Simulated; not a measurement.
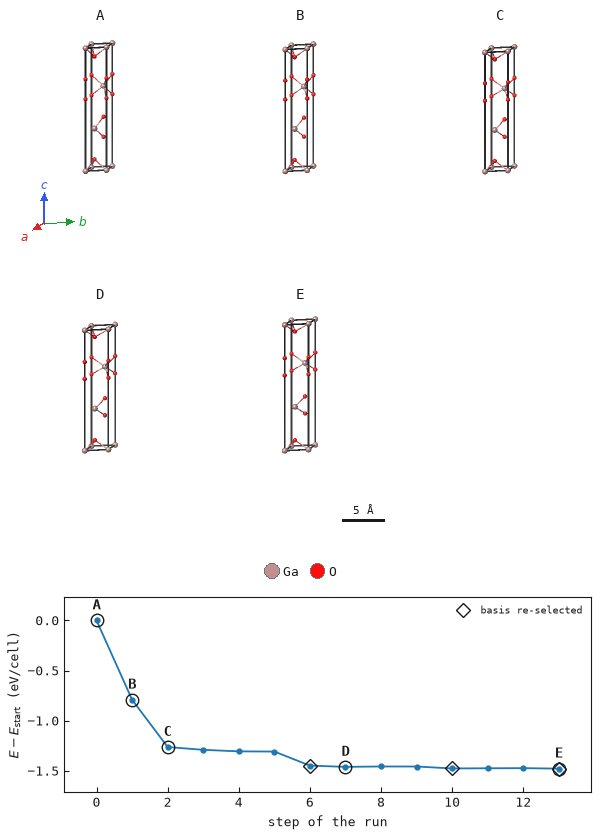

Frames of a relaxation of a crystal of GaO₂ (built on the 3R molybdenite_160 type) (coarse preliminary run), marked on the history of the run. A ball-and-stick model of the conventional cell (3 times the calculation's cell), seen slightly off an axis. Lengths and directions refer to the drawn axes.

Case: 3R molybdenite type (R3m, No. 160).

Level of theory: DFT PBE, scalar-relativistic, plane waves, PAW.

Input file:
```yaml
crystal:
  lattice:
    - [1.3150865479, 0.7592655724, 5.0918160572]
    - [-1.3150865479, 0.7592655724, 5.0918160572]
    - [0.0, -1.5185311448, 5.0918160572]
  atoms:
    - { symbol: Ga, position: [0.0, 0.0, 0.0] }
    - { symbol: O, position: [0.7484, 0.7484, 0.7484], spin: 0.52 }
    - { symbol: O, position: [0.5849, 0.5849, 0.5849], spin: 0.52 }
basis:
  ecutwfc: 420
kpoints:
  mp_grid: { grid: [6, 6, 6] }
hamiltonian:
  xc: pbe
scf:
  occupations: { method: gaussian, width: 0.1 }
  lower_state_search: "off"
output:
  forces: true
  stress: true
  eigenvalues: true
  populations: true
magnetization:
  spin_polarized: true
relax:
  adjacent_minimum: "off"
  f_tol: 0.04
  max_steps: 70
  cell: { stress_tol: 0.4 }
```

Command:
```bash
dft run input.yaml --threads 1 --pin off --max-ram 2560MiB --backend cpu --events-out ev --progress --plain --runs-dir out
```

**What happens along the run?**

After 10 accepted moves (13 points after the start) the energy has fallen by 1.478 eV per cell of the calculation. Largest force component: 0.81 eV/Å at the start, 0.0023 eV/Å at the end. The pressure goes from 26.96 to 0.04 GPa. At 3 points the geometry stayed and the basis and grid were re-selected for the new cell (energy shift of 0.140 eV per cell of the calculation at most each time). The largest moves relative to the cell, 0.21 Å, are those of O2 and O3. O3 goes along +c. Ga stays in place. Cell: a = b 2.630 → 2.991 Å (+13.7 %), c 15.275 → 15.627 Å (+2.3 %). Volume +32.3 %. Near-neighbour distances that change, for instance: Ga1–O2 1.966 → 2.029 Å. Bond angles that change, for instance: O2–Ga1–O3 78.9° → 63.3°, O2–Ga1–O2 84.0° → 95.0°, Ga1–O2–Ga1 84.0° → 95.0°. The space group stays R3m (No. 160). Energy changes below include the shifts from bases selected anew. From step 0 to 1: O atoms move most (0.06 Å), volume +9.0 %, energy −0.790 eV per cell of the calculation. From step 1 to 2: O atoms move most (0.06 Å), volume +7.1 %, energy −0.472 eV per cell of the calculation. From step 2 to 7: O atoms move most (0.04 Å), volume +6.9 %, energy −0.198 eV per cell of the calculation. From step 7 to 13: O atoms move most (0.05 Å), volume +6.0 %, energy −17.5 meV per cell of the calculation.

| step | E − E(0), meV/atom | largest force component, eV/Å | pressure, GPa | volume, Å³/atom | note |
| --- | --- | --- | --- | --- | --- |
| 0 | 0.00 | 0.8063 | 26.96 | 10.168 |  |
| 1 | -263.49 | 0.9653 | 13.54 | 11.083 |  |
| 2 | -420.86 | 0.2610 | 5.56 | 11.867 |  |
| 3 | -430.09 | 0.5667 | 0.59 | 12.361 |  |
| 4 | -435.24 | 0.0210 | -0.35 | 12.272 |  |
| 5 | -435.87 | 0.0031 | -0.08 | 12.171 |  |
| 6 | -482.57 | 0.0326 | 4.57 | 12.171 | same geometry, new basis |
| 7 | -486.78 | 0.0742 | 2.23 | 12.689 |  |
| 8 | -485.49 | 0.0348 | -0.36 | 13.136 |  |
| 9 | -485.62 | 0.0033 | -0.01 | 13.127 |  |
| 10 | -492.06 | 0.0056 | 0.17 | 13.127 | same geometry, new basis |
| 11 | -491.44 | 0.0309 | 0.08 | 13.350 |  |
| 12 | -491.05 | 0.0026 | 0.00 | 13.455 |  |
| 13 | -492.61 | 0.0023 | 0.04 | 13.455 | same geometry, new basis |

Time and hardware: the PBE cell relaxation behind this (3 atoms in its input) took 90 s (wall time) on one thread of Arm Neoverse V1, with a peak memory of 0.33 GiB. The host was shared with other jobs. The program was a development build.
